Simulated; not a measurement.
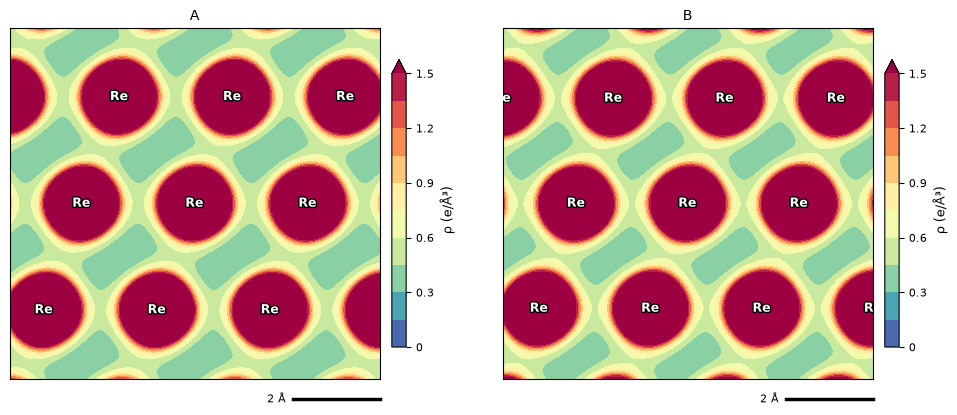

Re. The valence charge density (pseudo) of two cells that differ in size, on the (101̄) plane of each (indices in the axes of the calculation cell), at one length scale and on one colour scale: A has 13.5 Å³ an atom and B 12.9.

Level of theory: DFT, PBEsol, plane waves (420 eV) with PAW, scalar-relativistic.

In a PAW calculation such maps are meaningful between the atoms, not at the nuclei.

The larger cell:

```
Re
1.0
    -1.50032    1.50032    1.50032
     1.50032   -1.50032    1.50032
     1.50032    1.50032   -1.50032
Re
1
Direct
  0.00000 0.00000 0.00000
```

The smaller cell: a = 2.560 Å, b = 2.560 Å, c = 2.560 Å, α = 109.47°, β = 109.47°, γ = 109.47°.

### What does the compression do to the bonding and the properties?

From the larger cell to the smaller, the shortest Re–Re contact goes from 2.60 to 2.56 Å, and the density at its midpoint from 0.55 to 0.58 e/Å³; the pressure goes from 39 to 65 GPa.

Of two timed runs behind this (PBEsol equation of state), the shorter needed 1.4 s of wall time and the longer 1.5 s, on 2 threads (processor not recorded). The program was a development build.
